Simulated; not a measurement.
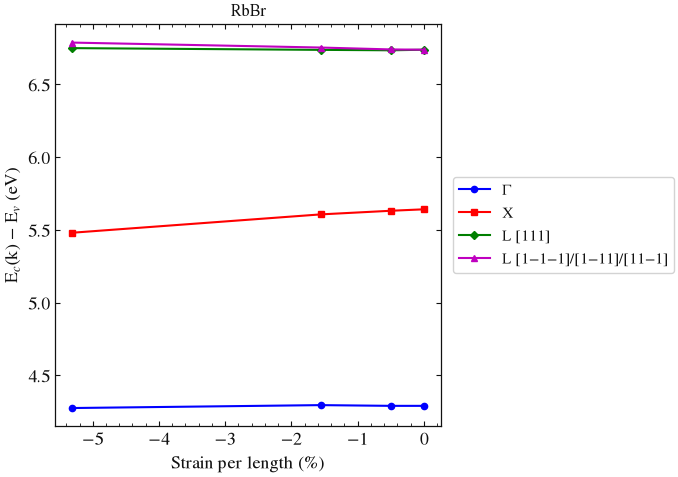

Lowest conduction level at each named k point, counted from the valence-band top at Γ. The names follow the standardised cell of this lattice; in reduced coordinates of the cell that was run, X is (0.5, 0, 0.5).

System: rocksalt RbBr, space group Fm-3m (No. 225), 2 atoms in the primitive cell, relaxed with r2SCAN; unstrained, cubic a = 6.922 Å. The cell is strained biaxially in the (111) plane; the length along [111] is relaxed again with r2SCAN. Points keep the names and reduced coordinates of the unstrained primitive cell. Level of theory: PBE, built-in PAW set, no spin polarisation, no spin-orbit coupling, 6×6×6 k mesh, 420 eV cutoff, Fermi-Dirac smearing of 0.02 eV.

> How does each level move from −5.31 % to 0 %?

Γ stays within 0.02 eV, X rises by 0.16 eV, L [111] stays within 0.01 eV and L [1−1−1]/[1−11]/[11−1] falls by 0.05 eV.

> How fast do the levels move with strain?

Straight lines through the points have slopes of +3 at Γ, +31 at X, −3 at L [111] and −9 at L [1−1−1]/[1−11]/[11−1] (meV for each 1 % of strain).

> Which of these conduction levels is lowest, and does that change?

The lowest is the one at Γ, over the whole range, so among these points the gap stays direct.

The values:
| strain | Γ (eV) | X (eV) | L [111] (eV) | L [1−1−1]/[1−11]/[11−1] (eV) |
| --- | --- | --- | --- | --- |
| −5.31 % | 4.28 | 5.48 | 6.75 | 6.79 |
| −1.56 % | 4.30 | 5.61 | 6.74 | 6.75 |
| −0.5 % | 4.29 | 5.63 | 6.74 | 6.74 |
| 0 % | 4.29 | 5.64 | 6.74 | 6.74 |

The strain splits the threefold valence top at Γ, and levels count from its highest part. Spin-orbit coupling is left out, which matters for Br. LDA, GGA and most meta-GGA functionals understate gaps.

Run times: 4 timed runs behind this (PBE single point; inputs of 2 atoms) needed 0.7 to 1.8 s of wall time each, on 2 to 4 threads of Arm Neoverse V2 (where recorded). Launch command of the longest: `dft run input.yaml --threads 2 --pin off --max-ram 2211MiB --backend cpu --events-out ev --progress --plain --runs-dir out`. Some hosts were shared, and the program was a development build.
